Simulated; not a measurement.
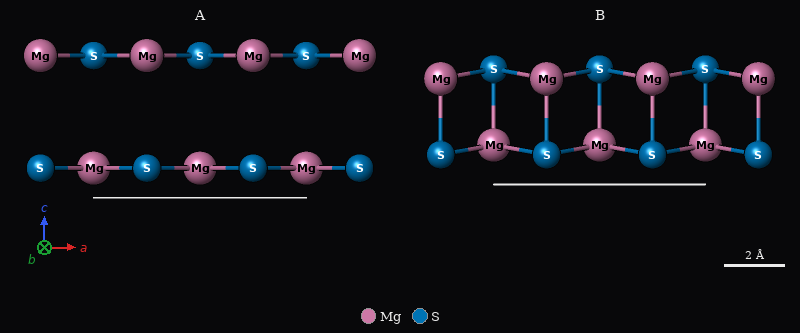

Two geometries of a free-standing layer of MgS (a generated structure, set up in P4/nmm) (coarse preliminary run), drawn at one scale. One is the start of a relaxation, the other its converged end. A ball-and-stick model of the 2 × 1 repeat of the cell, outlined in the plane, without the vacuum, seen along the b axis.

All numbers below come from DFT PBE+D3(BJ), scalar-relativistic, plane waves, PAW. (plane-wave cutoff 420 eV; k-point mesh 6 × 6 × 1; occupations gaussian; smearing width 0.1 eV; no spin polarisation; cell and atoms relaxed; force threshold 0.04 eV/Å; at most 70 steps)

> Which of the two is the end point?

Structure B is the relaxed one. The largest moves relative to the cell and the layer's centre, 0.77 Å, are those of Mg atoms. By element the largest moves are Mg 0.77 Å, S 0.45 Å. In the plane the drawn cell goes a 7.145 → 7.113 Å (−0.4 %), b 3.572 → 3.557 Å (−0.4 %). Some distances before and after: Mg–S 3.780 → 2.554 Å, Mg–S 2.526 → 2.536 Å. New near contacts form, among them: Mg–S (3.78 → 2.55 Å). Bond angles that change, for instance: Mg–S–Mg 180.0° → 165.4°, S–Mg–S 180.0° → 165.4°. Over 6 accepted moves (7 points after the start) the energy falls by 244 meV per atom. Largest force component: 0.39 eV/Å at the start, 0.011 eV/Å at the end. The SCF was repeated once at an unchanged geometry on a basis and grid sized afresh for the cell, which shifted the energy by less than 0.05 meV per atom at most. The program noted that it reset the height of the cell. Cost: 34 s on 1 thread of Arm Neoverse V2, with other jobs on the host, peak memory 0.48 GiB.
